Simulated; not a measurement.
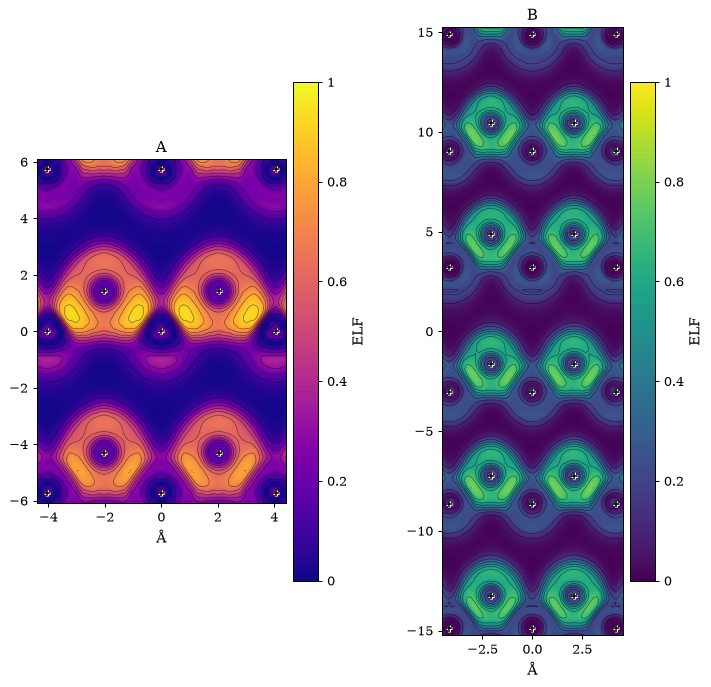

The ELF of 2 systems, each on a plane through atoms (crosses mark nuclei in the plane).

Theory: DFT r2SCAN, scalar-relativistic, plane waves, PAW.

System 1: AlGa3As4, the (010) plane of the conventional cell. Space group P-4m2; a structure generated by program, which may or may not match a known phase; computed pressure about −3 GPa in this cell.

```
Al Ga As
1.0
     4.06098    0.00000    0.00000
     0.00000    4.06098    0.00000
     0.00000    0.00000   11.47567
Al Ga As
1 3 4
Cartesian
  0.0000 0.0000 0.0000
  2.0305 2.0305 2.8660
  0.0000 0.0000 5.7378
  2.0305 2.0305 8.6096
  2.0305 0.0000 1.4241
  0.0000 2.0305 4.3022
  2.0305 0.0000 7.1734
  0.0000 2.0305 10.0515
```

System 2: In2Ga3As5, the (100) plane of the conventional cell. Space group I-4m2; a structure generated by program, which may or may not match a known phase; computed pressure about −2 GPa in this cell.

```cif
data_structure
_symmetry_space_group_name_H-M 'P 1'
_symmetry_Int_Tables_number 1
_cell_length_a 4.1782
_cell_length_b 4.1782
_cell_length_c 29.7847
_cell_angle_alpha 90.000
_cell_angle_beta 90.000
_cell_angle_gamma 90.000
_cell_volume 519.97
loop_
_atom_site_label
_atom_site_type_symbol
_atom_site_fract_x
_atom_site_fract_y
_atom_site_fract_z
_atom_site_occupancy
In1 In 0.00000 0.00000 0.19570 1
In2 In 0.50000 0.50000 0.69570 1
In3 In 0.50000 0.50000 0.30430 1
In4 In 0.00000 0.00000 0.80430 1
Ga1 Ga 0.50000 0.50000 0.09424 1
Ga2 Ga 0.00000 0.00000 0.59424 1
Ga3 Ga 0.00000 0.00000 0.40576 1
Ga4 Ga 0.50000 0.50000 0.90576 1
Ga5 Ga 0.00000 0.00000 0.00000 1
Ga6 Ga 0.50000 0.50000 0.50000 1
As1 As 0.50000 0.00000 0.14096 1
As2 As 0.00000 0.50000 0.64096 1
As3 As 0.00000 0.50000 0.25000 1
As4 As 0.50000 0.00000 0.75000 1
As5 As 0.50000 0.00000 0.35904 1
As6 As 0.00000 0.50000 0.85904 1
As7 As 0.00000 0.50000 0.45291 1
As8 As 0.50000 0.00000 0.95291 1
As9 As 0.00000 0.50000 0.04709 1
As10 As 0.50000 0.00000 0.54709 1
```

Question: Match each panel to its system.

Answer: Panel A is system 1, AlGa3As4: the plane holds Al, Ga and As. Al–As (2.48 Å): the ELF peaks at about 0.95 between the atoms: a covalent bond. Panel B is system 2, In2Ga3As5: the plane holds In, Ga and As. Ga–As (2.51 Å): the ELF peaks at about 0.80 between the atoms; a shared electron pair.

Run times: of two timed runs behind this (r2SCAN single point; inputs of 8 to 10 atoms), the shorter took 3.2 min of wall time and the longer 14 min, on 4 threads of Arm Neoverse V2 or Intel Xeon Platinum 8259CL (Skylake/Cascade Lake). Launch command: `dft run input.yaml --threads 4 --pin off --max-ram 8192MiB --backend cpu --events-out ev --progress --plain --runs-dir out`. The hosts were shared, so the times are rough. The program was a development build.
